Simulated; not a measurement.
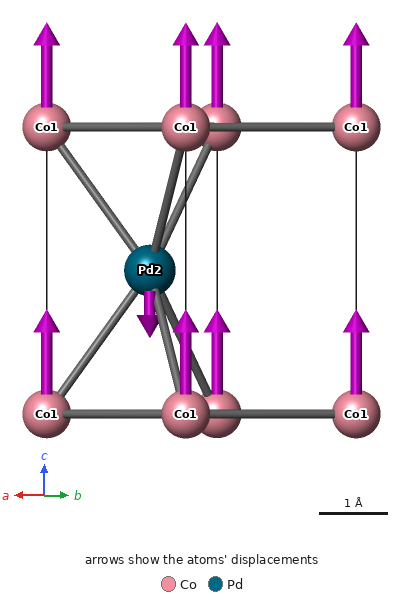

One vibrational mode of a crystal of CoPd (a generated structure) at the zone centre. The purple arrows give the relative displacements of the atoms. Style: ball-and-stick. Shown: the cell of the calculation, from a free direction.

Method: DFT PBE, scalar-relativistic, plane waves, PAW. Set-up: plane-wave cutoff 420 eV; k-point mesh 24 × 24 × 14; occupations gaussian; smearing width 0.2 eV; collinear spin.

The frequencies depend somewhat on the k-mesh and the smearing.

> What mode is this, and where does it lie in the spectrum?

This is the A₂″ mode at 246 cm⁻¹, the highest optical level, infrared-active by symmetry. The Co sublattice moves against the Pd sublattice, along c; the kinetic energy is shared as Co 64 %, Pd 36 %. In this calculation the crystal has no gap, so free carriers would screen its infrared response.

The PBE phonon run behind this needed 39 min of wall time on one thread of Intel Xeon at 2.5 GHz (Skylake/Cascade Lake), with a peak memory of 2.4 GiB. The host was shared, and the program was a development build.
